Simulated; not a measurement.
NbN: geometry relaxation (part 1 of 3)

The run: geometry relaxation of NbN (4 atoms in the cell). Method and program: DFT, PBE, PAW with the program's default frozen-core files, scalar-relativistic, no spin polarisation.

The structure was built on a prototype by a generator; it need not be a known phase. Its volume is 0.93 times that of the source entry. It belongs to a series of runs on one base structure; here: NiAs relaxed under pressure, PAW files. Figures and captions count atoms from 1; the log counts them from 0 in places.

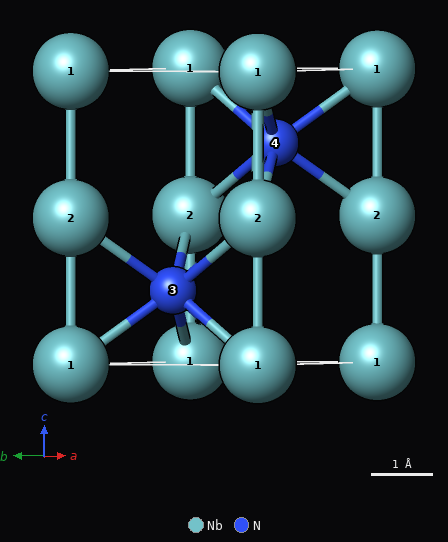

The starting structure (ball-and-stick view of the cell of the calculation, seen at an oblique angle; atoms are numbered from 1 in the order of the input). Near neighbours in the crystal (not all of them lie inside the picture): Nb has 6 N at 2.16 Å and 2 Nb at 2.41 Å; N has 6 Nb at 2.16 Å.

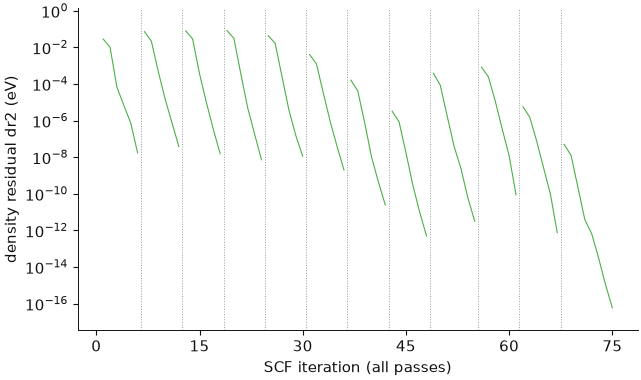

Convergence of the self-consistent field: density residual dr2 against the SCF iteration. The dotted lines part the SCF passes of the relaxation: geometry steps, rejected trials and re-solves on a re-selected basis. The 12 passes take 6 to 8 iterations each, 75 in all.

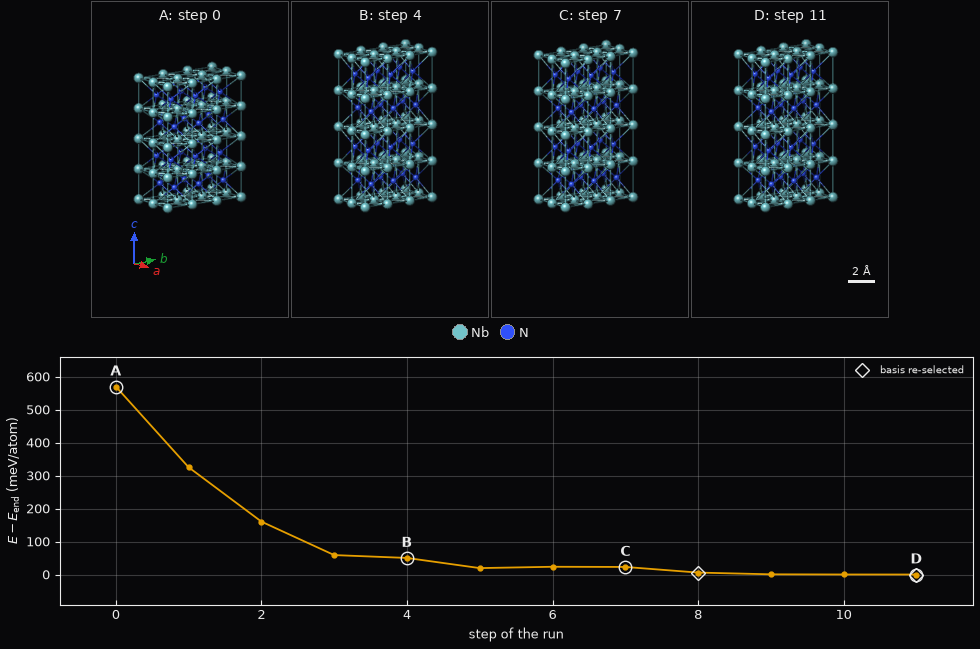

Frames of the relaxation (ball-and-stick view of the cell of the calculation, repeated 2 × 3 × 2, seen slightly off an axis) above the curves, on which the letters mark them (the first geometry is step 0 here and step 1 in the log).

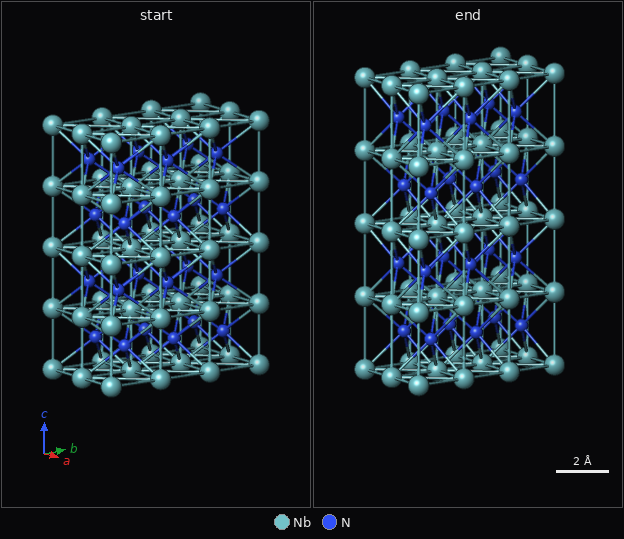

Before (left) and after (right) the relaxation, at one scale (ball-and-stick view of the cell of the calculation, repeated 2 × 3 × 2, seen slightly off an axis). The energy falls by 570 meV per atom in 9 geometry steps. All forces vanish by symmetry, so only the cell relaxes. Pressure: 51.48 GPa at the start and 26.00 GPa at the end. The basis was re-selected once at an unchanged geometry, which shifts the energy a little without any move. The atoms keep their places relative to the cell (all moves are under 0.005 Å). The volume changes by +1.0 %, with a = b 3.106 → 2.855 Å (−8.1 %), c 4.814 → 5.753 Å (+19.5 %). Distances before and after: Nb1–Nb2 2.407 → 2.877 Å, Nb1–Nb1 3.106 → 2.855 Å, Nb1–N3 2.160 → 2.188 Å. Among the angles that change: Nb1–N4–Nb2 67.7° → 82.2°, Nb1–N4–Nb1 92.0° → 81.5°, Nb1–N4–Nb2 130.9° → 135.7°. The space group stays P6_3/mmc (No. 194). The energy change given includes the shifts at the re-selections in mid-walk, which come without any move. A last SCF at the same geometry on a re-selected plane-wave basis shifts the energy by −0.1 meV per atom. (Atoms are counted from 1 in the order of the input.)

These pictures come from the run below.

Input:
```yaml
crystal:
  lattice:
    - [3.1057285087, 0.0, 0.0]
    - [-1.5528642543, 2.6896397858, 0.0]
    - [0.0, 0.0, 4.8138791884]
  atoms:
    - { symbol: Nb, position: [0.0, 0.0, 0.0] }
    - { symbol: Nb, position: [0.0, 0.0, 0.5] }
    - { symbol: "N", position: [0.3333333333, 0.6666666667, 0.25] }
    - { symbol: "N", position: [0.6666666667, 0.3333333333, 0.75] }
kpoints:
  mp_grid: { grid: [11, 11, 6] }
scf:
  occupations: { method: fermi_dirac, width: 0.1 }
hamiltonian:
  xc: pbe
  pseudopotentials: { kind: paw }
output:
  forces: true
  stress: true
  eigenvalues: true
relax:
  f_tol: 0.005
  max_steps: 40
  cell: { p_target: 26.0, stress_tol: 0.03 }
```

Launched with:
```bash
dft run input.yaml --threads 1 --pin off --max-ram 3584MiB --backend cpu --events-out ev --progress --plain --runs-dir out
```

The program's output:
```
Engine: dft, x86_64-unknown-linux-gnu
Pseudopotentials: kind: paw
Pseudopotential: Nb, paw, valence charge 13, recommended cutoff 420 eV (normal), Nb.paw
Pseudopotential: N, paw, valence charge 5, recommended cutoff 420 eV (normal), N.paw
Functional definition: PBE
  parameter kappa = 0.804
  parameter beta = 0.06672455060314922
  exchange = pbe_x(kappa = kappa, mu = beta*pi^2/3)
  correlation = pbe_c(beta = beta)
Crystal: 4 atoms, lattice volume = 40.212 Å³
Basis set: ecut = 420 eV, 761 PW (Γ), exchange–correlation on 48×48×72 points (8 copies of the dense FFT grid, shifted against one another)
Bands: 22, of which v1, the nominal top of the filled ones, is band 18 counted from 1 (17 counted from 0)
Symmetry: 24 space group operations
Space group: P63/mmc (ITA 194), of the structure as read, at distance tolerance 3.4e-5 Å
k-points: 64 of 726
Non-local potential: Nb, projectors of the file, l = 0: 3, l = 1: 2, l = 2: 2, l = 3: 1
Non-local potential: N, projectors of the file, l = 0: 2, l = 1: 2, l = 2: 1
PAW form: soft (Blöchl's): semilocal exchange-correlation on the pseudo side does not see the compensation charge
PAW one-centre angular grid: Nb, 590 points (default); XC on 64 Gauss nodes
PAW one-centre angular grid: N, 110 points (default); XC on 64 Gauss nodes
Initial density: superposition of atomic densities (neutral atoms: chi_scale 0, normalization atom), corrected by the library's trained network
Initial wavefunctions: pseudopotential atomic-orbital guess
Functional: x = pbe(κ = 0.804, μ = 0.2195149727645171), c = pbe(β = 0.06672455060314922)
SCF iter   1: F=—  HF=-9874.017963 eV  |F-HF|=—  |Δ(HF+E_count)|=         —  Δρ=1.10e-2  dr2=2.87e-2  ethr=1.77e-3  ⟨swp⟩=5.7  Hψ=14145  notcnv=0  defer=20
automatic band count: the SCF goes on with 26 bands, as 22 were too few: the levels above may hold too much charge
preconditioner: auto → Kerker (q_TF=auto, 2.678 Å⁻¹)  [metal: Δε(μ)=0.033 eV  Ē_g=10.799 eV  σ=0.100 eV  W_gap=0.08  n_scr=22 (ndim 8)  ℏωp=26.2 eV  f_vac=0.000  D(μ)=2.38/eV (n_scr^D=22)]
SCF iter   2: F=—  HF=-9874.014926 eV  |F-HF|=—  |Δ(HF+E_count)|=   3.04e-3  Δρ=6.41e-3  dr2=1.02e-2  ethr=7.98e-5  ⟨swp⟩=1.0  Hψ=2176  notcnv=0  defer=21
SCF iter   3: F=—  HF=-9874.013419 eV  |F-HF|=—  |Δ(HF+E_count)|=   1.51e-3  Δρ=5.69e-4  dr2=6.65e-5  ethr=2.84e-5  ⟨swp⟩=2.2  Hψ=2026  notcnv=0  defer=21
SCF iter   4: F=—  HF=-9874.013429 eV  |F-HF|=—  |Δ(HF+E_count)|=   9.76e-6  Δρ=1.29e-4  dr2=6.90e-6  ethr=1.85e-7  ⟨swp⟩=2.1  Hψ=2348  notcnv=0  defer=21
SCF iter   5: F=—  HF=-9874.013429 eV  |F-HF|=—  |Δ(HF+E_count)|=   5.74e-7  Δρ=4.47e-5  dr2=7.47e-7  ethr=1.92e-8  ⟨swp⟩=2.7  Hψ=2545  notcnv=0  defer=21
SCF iter   6: F=-9874.013429 eV  HF=-9874.013429 eV  |F-HF|=6.37e-9  |Δ(HF+E_count)|=   6.77e-8  Δρ=8.10e-6  dr2=1.75e-8  ethr=2.78e-10  ⟨swp⟩=7.2  Hψ=7074  notcnv=0
SCF 1 converged in 6 iterations: F = -9874.013429 eV  dr2 = 1.75e-8
  greatest PAW one-centre occupation: 0.998 electrons in one spin orbital (limit 2), on the Nb atom at site 1 (counted from 0), in its partial waves of l = 0
relax step   1: F+E_penalty+E_count = -9874.01342866 eV  Δ(F+E_penalty+E_count) = +0.000e0 eV  max|allowed force component| = 4.580e-16 eV/Å  Δτ_max = 0.0000 Å  P = +51.477 GPa  Ω = 40.212 Å³  (6 SCF iters, dr2 threshold 1.00e-7 eV, accepted)
Crystal: 4 atoms, lattice volume = 41.538 Å³
Basis set: ecut = 420 eV, 785 PW (Γ), exchange–correlation on 48×48×72 points (8 copies of the dense FFT grid, shifted against one another)
Bands: 26, of which v1, the nominal top of the filled ones, is band 18 counted from 1 (17 counted from 0)
Initial density: handed on by an earlier stage of this run
Initial wavefunctions: those handed on with the density
iter 1 solved again at ethr=1.96e-4 eV; its pass at ethr=3.10e-3 eV (dr2=7.04e-2 eV) is discarded
SCF iter   1: F=—  HF=-9875.015754 eV  |F-HF|=—  |Δ(HF+E_count)|=         —  Δρ=1.30e-2  dr2=7.27e-2  ethr=1.96e-4  ⟨swp⟩=1.2  Hψ=8843  notcnv=0
preconditioner: auto → Kerker (q_TF=auto, 2.664 Å⁻¹)  [metal: Δε(μ)=0.007 eV  Ē_g=10.447 eV  σ=0.100 eV  W_gap=0.02  n_scr=22 (ndim 8)  ℏωp=25.8 eV  f_vac=0.000  D(μ)=2.57/eV (n_scr^D=22)]
SCF iter   2: F=—  HF=-9874.999427 eV  |F-HF|=—  |Δ(HF+E_count)|=   1.63e-2  Δρ=6.84e-3  dr2=2.20e-2  ethr=1.96e-4  ⟨swp⟩=1.0  Hψ=1664  notcnv=0
SCF iter   3: F=—  HF=-9874.992002 eV  |F-HF|=—  |Δ(HF+E_count)|=   7.43e-3  Δρ=1.11e-3  dr2=4.96e-4  ethr=6.12e-5  ⟨swp⟩=2.7  Hψ=2660  notcnv=0
SCF iter   4: F=—  HF=-9874.991927 eV  |F-HF|=—  |Δ(HF+E_count)|=   7.55e-5  Δρ=2.36e-4  dr2=1.53e-5  ethr=1.38e-6  ⟨swp⟩=2.5  Hψ=2445  notcnv=0
SCF iter   5: F=—  HF=-9874.991960 eV  |F-HF|=—  |Δ(HF+E_count)|=   3.33e-5  Δρ=4.80e-5  dr2=7.56e-7  ethr=4.25e-8  ⟨swp⟩=2.1  Hψ=2613  notcnv=0
SCF iter   6: F=-9874.991961 eV  HF=-9874.991961 eV  |F-HF|=4.68e-9  |Δ(HF+E_count)|=   3.90e-7  Δρ=9.75e-6  dr2=3.84e-8  ethr=1.11e-9  ⟨swp⟩=5.0  Hψ=6221  notcnv=0
SCF 2 converged in 6 iterations: F = -9874.991961 eV  dr2 = 3.84e-8
relax step   2: F+E_penalty+E_count = -9874.99196052 eV  Δ(F+E_penalty+E_count) = -9.785e-1 eV  max|allowed force component| = 5.459e-16 eV/Å  Δτ_max = 0.0000 Å  P = +31.806 GPa  Ω = 41.538 Å³  energy of the carried Pulay correction = -3.750e-3 eV  (6 SCF iters, dr2 threshold 4.00e-7 eV, accepted)
Crystal: 4 atoms, lattice volume = 41.443 Å³
iter 1 solved again at ethr=2.21e-4 eV; its pass at ethr=3.10e-3 eV (dr2=7.94e-2 eV) is discarded
SCF iter   1: F=—  HF=-9875.679758 eV  |F-HF|=—  |Δ(HF+E_count)|=         —  Δρ=1.32e-2  dr2=8.00e-2  ethr=2.21e-4  ⟨swp⟩=1.2  Hψ=9579  notcnv=0
preconditioner: auto → Kerker (q_TF=auto, 2.665 Å⁻¹)  [metal: Δε(μ)=0.053 eV  Ē_g=19.750 eV  σ=0.100 eV  W_gap=0.13  n_scr=10 (ndim 8)  ℏωp=32.6 eV  f_vac=0.000  D(μ)=2.38/eV (n_scr^D=22)]
SCF iter   2: F=—  HF=-9875.661148 eV  |F-HF|=—  |Δ(HF+E_count)|=   1.86e-2  Δρ=7.62e-3  dr2=2.90e-2  ethr=2.21e-4  ⟨swp⟩=1.0  Hψ=1664  notcnv=0
SCF iter   3: F=—  HF=-9875.651009 eV  |F-HF|=—  |Δ(HF+E_count)|=   1.01e-2  Δρ=1.14e-3  dr2=3.69e-4  ethr=8.06e-5  ⟨swp⟩=2.9  Hψ=2703  notcnv=0
SCF iter   4: F=—  HF=-9875.650983 eV  |F-HF|=—  |Δ(HF+E_count)|=   2.58e-5  Δρ=2.03e-4  dr2=9.78e-6  ethr=1.03e-6  ⟨swp⟩=2.4  Hψ=2583  notcnv=0
iter 5 did not close the SCF: its close was put off for the readings that it lacked (scf_convergence_deferred on its scf_iter line)
SCF iter   5: F=-9875.650987 eV  HF=-9875.650987 eV  |F-HF|=2.20e-7  |Δ(HF+E_count)|=   3.58e-6  Δρ=3.85e-5  dr2=3.39e-7  ethr=2.72e-8  ⟨swp⟩=2.4  Hψ=2551  notcnv=0
SCF iter   6: F=-9875.650987 eV  HF=-9875.650987 eV  |F-HF|=6.62e-9  |Δ(HF+E_count)|=   2.50e-7  Δρ=7.13e-6  dr2=1.57e-8  ethr=9.40e-10  ⟨swp⟩=2.1  Hψ=5508  notcnv=0
SCF 3 converged in 6 iterations: F = -9875.650987 eV  dr2 = 1.57e-8
relax step   3: F+E_penalty+E_count = -9875.65098686 eV  Δ(F+E_penalty+E_count) = -6.590e-1 eV  max|allowed force component| = 2.961e-16 eV/Å  Δτ_max = 0.0000 Å  P = +26.705 GPa  Ω = 41.443 Å³  energy of the carried Pulay correction = -3.495e-3 eV  (6 SCF iters, dr2 threshold 4.00e-7 eV, accepted)
Crystal: 4 atoms, lattice volume = 40.457 Å³
Basis set: ecut = 420 eV, 787 PW (Γ), exchange–correlation on 48×48×72 points (8 copies of the dense FFT grid, shifted against one another)
iter 1 solved again at ethr=2.29e-4 eV; its pass at ethr=3.10e-3 eV (dr2=8.23e-2 eV) is discarded
SCF iter   1: F=—  HF=-9876.089136 eV  |F-HF|=—  |Δ(HF+E_count)|=         —  Δρ=1.34e-2  dr2=8.24e-2  ethr=2.29e-4  ⟨swp⟩=1.1  Hψ=9909  notcnv=0
preconditioner: auto → Kerker (q_TF=auto, 2.676 Å⁻¹)  [metal: Δε(μ)=0.032 eV  Ē_g=19.966 eV  σ=0.100 eV  W_gap=0.08  n_scr=10 (ndim 8)  ℏωp=33.0 eV  f_vac=0.000  D(μ)=1.73/eV (n_scr^D=22)]
SCF iter   2: F=—  HF=-9876.068828 eV  |F-HF|=—  |Δ(HF+E_count)|=   2.03e-2  Δρ=7.86e-3  dr2=3.12e-2  ethr=2.29e-4  ⟨swp⟩=1.0  Hψ=1664  notcnv=0
SCF iter   3: F=—  HF=-9876.057165 eV  |F-HF|=—  |Δ(HF+E_count)|=   1.17e-2  Δρ=1.20e-3  dr2=3.68e-4  ethr=8.68e-5  ⟨swp⟩=3.0  Hψ=2780  notcnv=0
SCF iter   4: F=—  HF=-9876.057039 eV  |F-HF|=—  |Δ(HF+E_count)|=   1.26e-4  Δρ=1.49e-4  dr2=5.07e-6  ethr=1.02e-6  ⟨swp⟩=2.5  Hψ=2845  notcnv=0
iter 5 did not close the SCF: its close was put off for the readings that it lacked (scf_convergence_deferred on its scf_iter line)
SCF iter   5: F=-9876.057041 eV  HF=-9876.057041 eV  |F-HF|=3.63e-8  |Δ(HF+E_count)|=   1.58e-6  Δρ=2.90e-5  dr2=1.88e-7  ethr=1.41e-8  ⟨swp⟩=2.9  Hψ=2769  notcnv=0
SCF iter   6: F=-9876.057041 eV  HF=-9876.057041 eV  |F-HF|=9.28e-11  |Δ(HF+E_count)|=   6.18e-8  Δρ=4.70e-6  dr2=7.32e-9  ethr=5.22e-10  ⟨swp⟩=2.1  Hψ=5640  notcnv=0
SCF 4 converged in 6 iterations: F = -9876.057041 eV  dr2 = 7.32e-9
relax step   4: F+E_penalty+E_count = -9876.05704098 eV  Δ(F+E_penalty+E_count) = -4.061e-1 eV  max|allowed force component| = 6.291e-16 eV/Å  Δτ_max = 0.0000 Å  P = +30.396 GPa  Ω = 40.457 Å³  energy of the carried Pulay correction = -7.255e-4 eV  (6 SCF iters, dr2 threshold 4.00e-7 eV, accepted)
```

Time and hardware: the run behind this (4 atoms in its input) needed 30 s of wall time on one thread of Intel Xeon Platinum 8488C (Sapphire Rapids), with a peak memory of 0.4 GiB. The host was shared, so the time is rough. The program was a development build.
